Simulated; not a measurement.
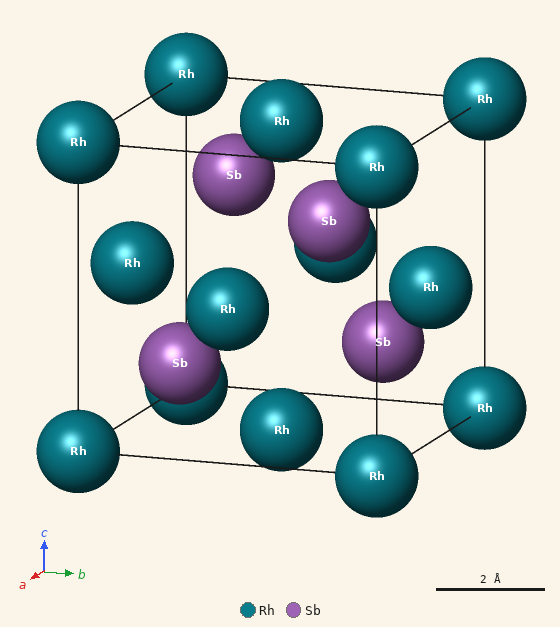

The starting point is crystalline SbRh (built on the zincblende type). A spheres-only model of the conventional cell (4 times the calculation's cell), seen slightly off an axis. Lengths and directions refer to the drawn axes.

Method: DFT PBE, scalar-relativistic, plane waves, PAW. Settings: plane-wave cutoff 420 eV; k-point mesh 12 × 12 × 12; occupations gaussian; smearing width 0.05 eV; no spin polarisation.

Change: The cell is strained by +1.0 % along [0 1 −1], −1.0 % along [0 1 1], none along the third axis (volume 0.0 %), the atoms keeping their fractional coordinates. No relaxation follows.

What is the effect?

It costs 1.1 meV per atom. The pressure goes from 0.0 to 0.0 GPa. The principal stresses (compression positive) are 0.7 GPa along [0 1 1], −0.6 GPa along [0 1 −1], none along the third axis. The largest forces, 0.26 eV/Å, act on Rh and Sb; on the Rh atom it points along +a. It is metallic before and after. Among the bonded contacts that change: Rh–Sb 2.557 → 2.540 to 2.574 Å. The space group (tolerance 0.01 Å) goes from F-43m (No. 216) to Imm2 (No. 44).

Time and hardware: of two timed runs behind this (PBE single point; inputs of 2 atoms), the shorter needed 2.5 s of wall time and the longer 9.9 s, on 2 threads of Arm Neoverse V2. Launch command: `dft run input.yaml --threads 2 --pin off --max-ram 2662MiB --backend cpu --events-out ev --progress --plain --runs-dir out`. The hosts were shared, and the program was a development build.
